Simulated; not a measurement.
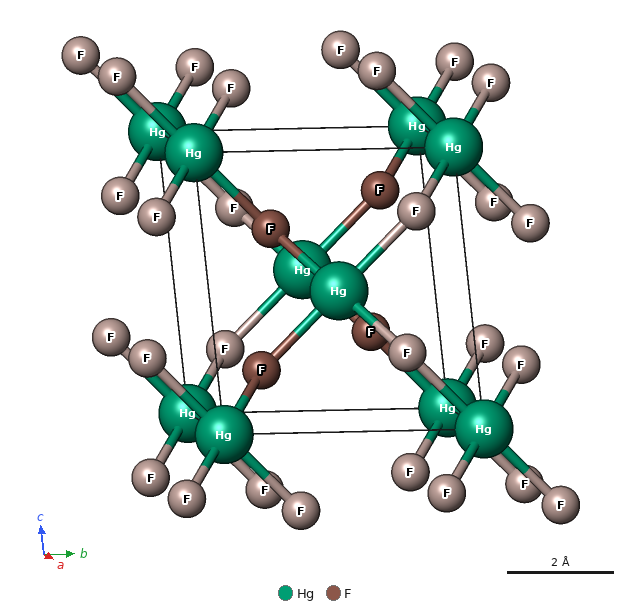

Ball-and-stick drawing of the structure, looking slightly off an axis. The frame is the conventional unit cell; atoms at its boundary are shown with their periodic copies. Bonds that leave the box are completed with the atoms at their other ends, in fainter colours. Cell: a = 3.65 Å, b = 5.04 Å, c = 5.91 Å, α = 90.00°, β = 121.11°, γ = 90.00°.

Where the cell comes from: a generated cell, made by putting these elements into a known structure type (the compound may or may not exist in this form). No relaxation was applied. The program was used for an electronic-structure calculation on it.

### What is this?

The solid is HgF$_{2}$. The space group is P2_1/c (No. 14); the lattice is primitive monoclinic. Cell content 2 Hg, 4 F; Z = 2. Hg is surrounded by four F in a square planar arrangement at about 2.1 Å. About every F there are two Hg in a bent arrangement at about 2.1 Å. The bonds build HgF2 layers parallel to (100).

Theory: DFT, PAW plane waves, r2SCAN. Numerical settings: a 500 eV plane-wave basis, k-points about 0.25 Å⁻¹ apart, Methfessel-Paxton smearing of 0.018 eV, no spin polarisation.

### Predict the gap.

A semiconductor at this level, with a gap of 0.32 eV on the k-mesh.

### How are the electrons shared out in a Bader analysis?

Hg +1.36 e; F -0.68 e.

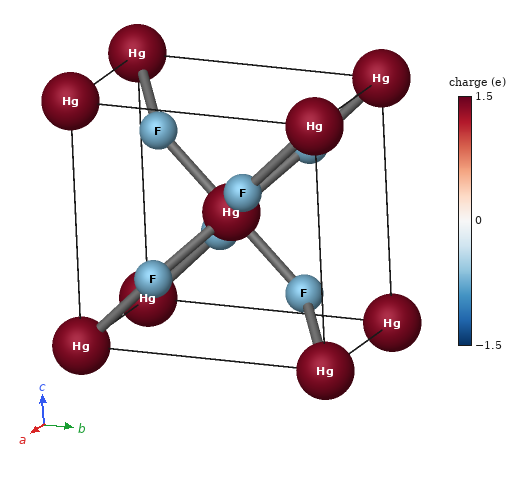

The atoms coloured by those charges. The run's cell of 6 atoms is drawn, so axes and origin can differ from the first picture.

### Is the structure in equilibrium?

No. The largest force is 0.97 eV/Å, on F. The pressure is 12.5 GPa, so the cell would expand.

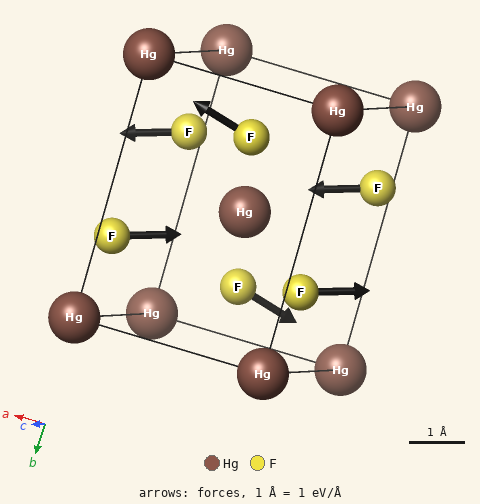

The forces as arrows. The run's cell of 6 atoms is drawn, so axes and origin can differ from the first picture.

The run behind this (6 atoms in its input) took 50 s (wall time) on one thread (processor not recorded). The program was a development build.
